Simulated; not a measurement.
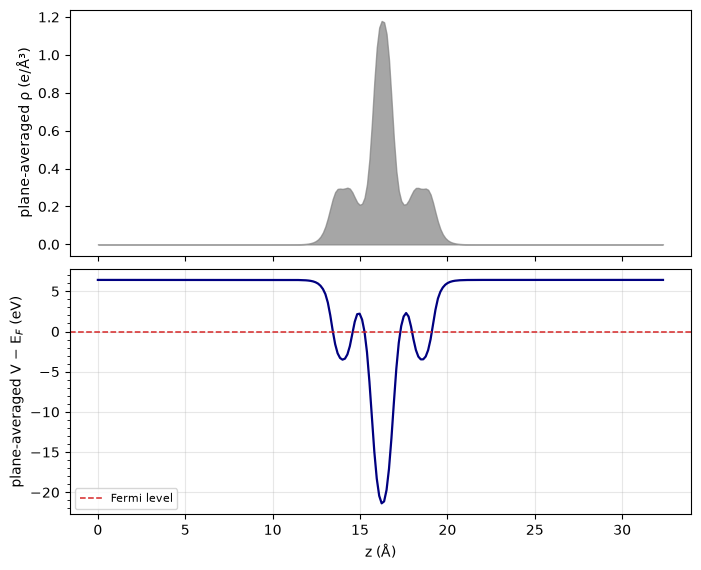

Figure 1: WS₃. Plane average of the electrostatic potential energy of an electron and of the valence charge density (pseudo) across the slab.

A structure generated by program, which may or may not match a known phase.

All numbers below come from an electronic-structure code, DFT PBE, scalar-relativistic, plane waves, PAW.

Core electrons are frozen (PAW), and the valence fields are smoothed inside the atomic spheres.

### What is the work function?

The potential is flat in the vacuum, 6.42 eV above the Fermi level; this is the work function, the same on both faces.

### What are the slab's thickness and the vacuum gap?

The outermost nuclei are 4.6 Å apart, in 3 atomic planes; the rest of the cell's height, 27.9 Å, is vacuum.

The PBE cell relaxation behind this (4 atoms in its input) took 45 s on one thread of Intel Xeon 6975P-C (Granite Rapids), with a peak memory of 0.67 GiB. The host was shared, and the program was a development build.
